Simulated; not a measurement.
Run report: MoSe2, band-structure calculation (part 2 of 2)

Continued. System: MoSe2 (P6₃/mmc, 6 atoms in the cell). Method: DFT, r2SCAN with spin-orbit coupling, plane waves, PAW; cutoff 500 eV, 12×12×2 k-mesh, Fermi–Dirac smearing of 0.02 eV. The structure was built on a prototype by a generator. The geometry comes from this level: r2scan-rvv10 (a point of a series of strains).

Output, continued
```
  k-point 1: bands = ["-51.2893", "-51.2893", "-51.2893", "-51.2893", "-37.2666", "-37.2666", "-37.2666", "-37.2666", "-37.2663", "-37.2663", "-37.2663", "-37.2663", "-37.2301", "-37.2301", "-37.2301", "-37.2301", "-37.2298", "-37.2298", "-37.2298", "-37.2298", "-36.3784", "-36.3784", "-36.3784", "-36.3784", "-36.3780", "-36.3780", "-36.3780", "-36.3780", "-36.3486", "-36.3486", "-36.3486", "-36.3486", "-36.3475", "-36.3475", "-36.3475", "-36.3475", "-36.3311", "-36.3311", "-36.3311", "-36.3311", "-36.3299", "-36.3299", "-36.3299", "-36.3299", "-26.2900", "-26.2900", "-26.2900", "-26.2900", "-23.8808", "-23.8808", "-23.8808", "-23.8808", "-23.7573", "-23.7573", "-23.7573", "-23.7573", "-3.4028", "-3.4028", "-3.4028", "-3.4028", "-2.2695", "-2.2695", "-2.2695", "-2.2695", "5.6961", "5.6961", "5.6961", "5.6961", "9.1284", "9.1284", "9.1284", "9.1284", "9.1675", "9.1675", "9.1675", "9.1675", "9.5178", "9.5178", "9.5178", "9.5178", "10.1022", "10.1022", "10.1022", "10.1022", "10.2973", "10.2973", "10.2973", "10.2973", "11.6792", "11.6792", "11.6792", "11.6792", "14.3429", "14.3429", "14.3429", "14.3429", "14.5948", "14.5948", "14.5948", "14.5948", "14.6435", "14.6435"]
  k-point 2: bands = ["-51.2876", "-51.2876", "-51.2876", "-51.2876", "-37.2665", "-37.2665", "-37.2664", "-37.2664", "-37.2662", "-37.2662", "-37.2662", "-37.2662", "-37.2302", "-37.2302", "-37.2301", "-37.2301", "-37.2299", "-37.2299", "-37.2297", "-37.2297", "-36.3782", "-36.3782", "-36.3782", "-36.3782", "-36.3778", "-36.3778", "-36.3778", "-36.3778", "-36.3487", "-36.3487", "-36.3485", "-36.3485", "-36.3477", "-36.3477", "-36.3475", "-36.3475", "-36.3312", "-36.3312", "-36.3309", "-36.3309", "-36.3300", "-36.3300", "-36.3297", "-36.3297", "-26.2949", "-26.2949", "-26.2949", "-26.2949", "-23.8824", "-23.8824", "-23.8824", "-23.8824", "-23.7695", "-23.7695", "-23.7695", "-23.7695", "-3.4067", "-3.4067", "-3.1632", "-3.1632", "-2.4170", "-2.4170", "-2.0516", "-2.0516", "5.3873", "5.3873", "6.4288", "6.4288", "8.3561", "8.3561", "8.9112", "8.9112", "8.9288", "8.9288", "9.2538", "9.2538", "9.2705", "9.2705", "9.7220", "9.7220", "10.0109", "10.0109", "10.0441", "10.0441", "10.2735", "10.2735", "10.8724", "10.8724", "11.0961", "11.0961", "11.7303", "11.7303", "14.2290", "14.2290", "14.2462", "14.2462", "14.3383", "14.3383", "14.3865", "14.3865", "14.5378", "14.5378"]
  k-point 37: bands = ["-51.2613", "-51.2613", "-51.2613", "-51.2613", "-37.2653", "-37.2653", "-37.2644", "-37.2644", "-37.2643", "-37.2643", "-37.2640", "-37.2640", "-37.2305", "-37.2305", "-37.2299", "-37.2299", "-37.2299", "-37.2299", "-37.2284", "-37.2284", "-36.3761", "-36.3761", "-36.3751", "-36.3751", "-36.3750", "-36.3750", "-36.3749", "-36.3749", "-36.3502", "-36.3502", "-36.3487", "-36.3487", "-36.3480", "-36.3480", "-36.3474", "-36.3474", "-36.3305", "-36.3305", "-36.3301", "-36.3301", "-36.3290", "-36.3290", "-36.3280", "-36.3280", "-26.3853", "-26.3853", "-26.3654", "-26.3654", "-23.9815", "-23.9815", "-23.9416", "-23.9416", "-23.9057", "-23.9057", "-23.8924", "-23.8924", "-1.2900", "-1.2900", "-1.2436", "-1.2436", "-1.1596", "-1.1596", "-1.1568", "-1.1568", "6.1271", "6.1271", "6.2491", "6.2491", "6.6130", "6.6130", "6.7737", "6.7737", "7.2826", "7.2826", "7.3644", "7.3644", "7.6312", "7.6312", "7.6995", "7.6995", "8.4722", "8.4722", "8.6401", "8.6401", "9.1822", "9.1822", "9.2109", "9.2109", "11.3684", "11.3684", "11.5532", "11.5532", "13.0308", "13.0308", "13.0526", "13.0526", "14.2198", "14.2198", "14.2280", "14.2280", "14.6685", "14.6685"]
```

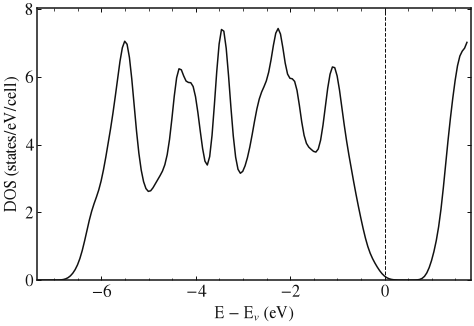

Density of states (the curve is built from the levels of the k mesh with Gaussians 0.3 eV wide, which also blur the band edges), with energies from the valence-band top. There is a gap of 1.02 eV on the k-point mesh. The curves stop near 1.3 eV above the Fermi level, where the computed bands end. Small ripples come from the finite k-point mesh.

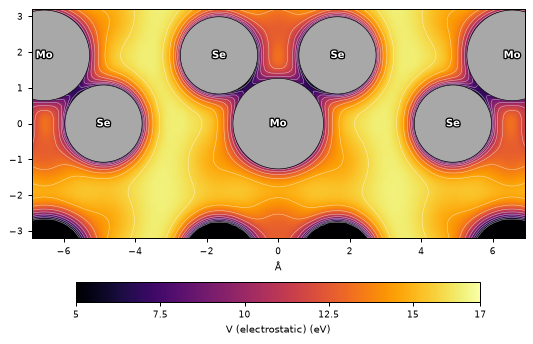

Electrostatic potential energy of an electron on the (110) plane of the conventional cell. Grey discs, where drawn, cover atomic cores. The section cuts through Mo and Se sites. Outside the cores the potential energy rises away from the atoms and is highest about 2.5 Å from the nearest atoms; outside the discs it spans about 11 eV, and its zero is arbitrary. The fields are those of the smooth PAW valence density.

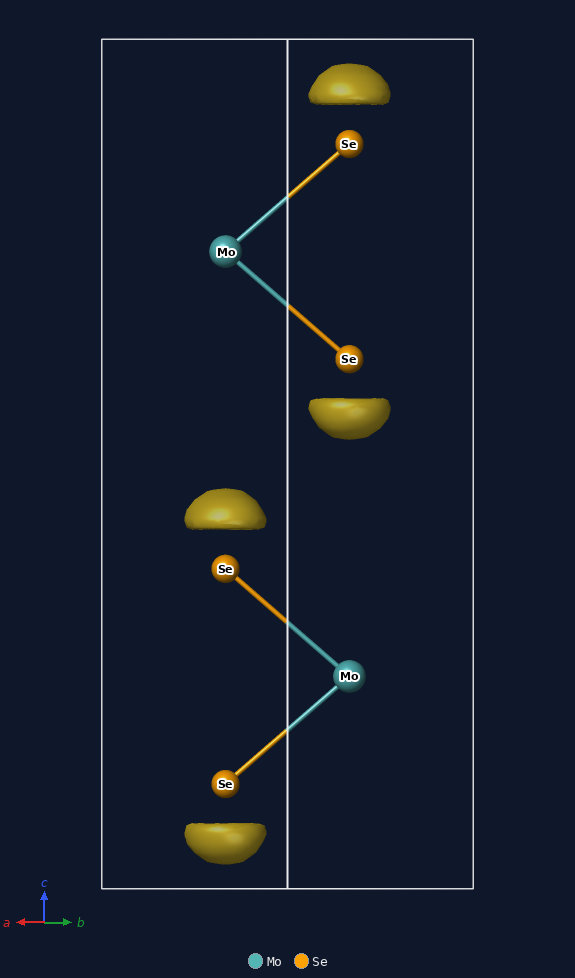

Isosurface of the ELF at 0.85 (yellow), seen along [110]. Only the valence region is drawn (cores and ρ < 0.01 e/Å³ removed). Sticks mark near contacts. The outline is the cell set on symmetry axes. Along the contacts the grid gives the following. Mo–Se (2.53 Å): the ELF is about 0.50 at the midpoint.

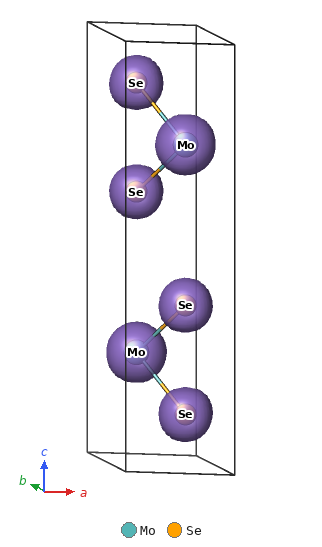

Isosurface of the valence pseudo-density at 1 e/Å³ (purple), seen slightly off an axis. Sticks mark near contacts. The outline is the cell set on symmetry axes. At this value the density breaks into separate islands; it holds about 70 % of the electrons treated as valence (semicore included). It is pinched off along the Mo–Se (2.53 Å) contacts. On the grid the lowest density along these lines, outside the cores, is 0.54 e/Å³ (Mo–Se, 2.53 Å).

The run was set up as follows.

The input
```yaml
crystal:
  lattice:
    - [3.3053967672, 0.0, 0.0]
    - [-1.6526983836, 2.86255757, 0.0]
    - [0.0, 0.0, 13.0878310267]
  atoms:
    - { symbol: Mo, position: [0.3333333333, 0.6666666667, 0.25] }
    - { symbol: Mo, position: [0.6666666667, 0.3333333333, 0.75] }
    - { symbol: Se, position: [0.6666666667, 0.3333333333, 0.376631421] }
    - { symbol: Se, position: [0.6666666667, 0.3333333333, 0.123368579] }
    - { symbol: Se, position: [0.3333333333, 0.6666666667, 0.876631421] }
    - { symbol: Se, position: [0.3333333333, 0.6666666667, 0.623368579] }
kpoints:
  mp_grid: { grid: [12, 12, 2] }
  band_path:
    path:
      - [0.0, 0.0, 0.0]
      - [0.5, 0.0, 0.0]
      - [0.3333333333, 0.3333333333, 0.0]
      - [0.0, 0.0, 0.5]
      - [0.5, 0.0, 0.5]
      - [0.3333333333, 0.3333333333, 0.5]
      - [0.182292, 0.184896, 0.0]
    npoints: 1
hamiltonian:
  xc: r2scan
scf:
  occupations: { method: fermi_dirac, width: 0.02 }
  n_extra_bands: 10
magnetization:
  noncollinear: true
  spin_orbit: true
output:
  forces: true
  stress: true
  eigenvalues: true
  write_density: true
  write_potential: true
  elf: true
  volumetric_format: npy
```

Summary

```csv
quantity,value
outcome,converged
space group (tolerance 0.01 Å),P6₃/mmc (194)
electrons treated,92
free energy,−31827.5674 eV
Fermi energy,12.381 eV
gap on the k-point mesh,1.02 eV
net moment of the cell,0.00 μB
integrated absolute moment,0.00 μB
pressure,1.25 GPa
largest force (length of the vector),0.038 eV/Å
hardware,"1 × NVIDIA H100 80GB HBM3, 2 threads of AMD EPYC (Zen 3), 144 GiB of memory available, shared host"
wall time,25 s (CPU time 41 s)
peak memory,1.9 GiB
```
